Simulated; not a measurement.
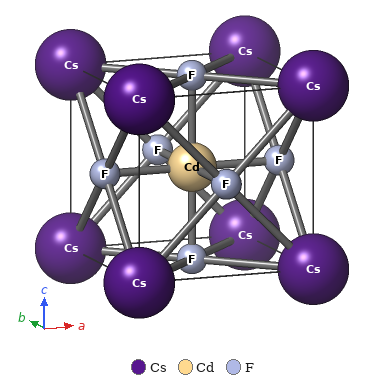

System: CsCdF₃, space group Pm-3m (No. 221) (cell built by us, not taken from a database). The picture shows the cell.

Starting cell:
```xyz
5
Lattice="4.4618 0.0000 0.0000 0.0000 4.4618 0.0000 0.0000 0.0000 4.4618" Properties=species:S:1:pos:R:3 pbc="T T T"
Cs    0.0000    0.0000    0.0000
Cd    2.2309    2.2309    2.2309
F     2.2309    2.2309    0.0000
F     2.2309    0.0000    2.2309
F     0.0000    2.2309    2.2309
```

Method: Born effective charges by linear response at the zone centre, in units of the proton charge, Cartesian axes of the given cell; DFT, PBEsol, plane waves, PAW. Level: PBEsol, no spin polarisation.

periodic directions 3; potentials PAW; wave cutoff 420 eV; k mesh 6×6×6.

What does the calculation give for the mean Born effective charge of each atom? The cases: Cs; Cd; F 1; F 2; F 3.

The largest in size is that of Cd, 2.46 e, and the charges add up to 0.00 e. F 1, F 2 and F 3 are equally anisotropic; for F 1: its diagonal components run from −1.76 to −1.03 e.

| atom | mean Born effective charge (e) | Born charge xx (e) | Born charge zz (e) |
| --- | --- | --- | --- |
| Cs | 1.36 | 1.363 | 1.363 |
| Cd | 2.46 | 2.461 | 2.461 |
| F 1 | −1.27 | −1.030 | −1.764 |
| F 2 | −1.27 | −1.030 | −1.030 |
| F 3 | −1.27 | −1.764 | −1.030 |

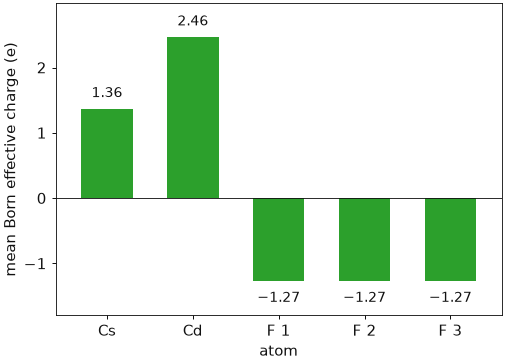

Timing: the PBEsol phonon run behind this took 50 s (wall time) on 4 threads of Intel Xeon at 2.7 GHz, with a peak memory of 1.2 GiB. Launch command: `dft run input.yaml --threads 4 --pin off --max-ram 7372MiB --backend cpu --events-out ev --progress --plain --runs-dir out`. The host was shared, so the time is rough. The program was a development build.
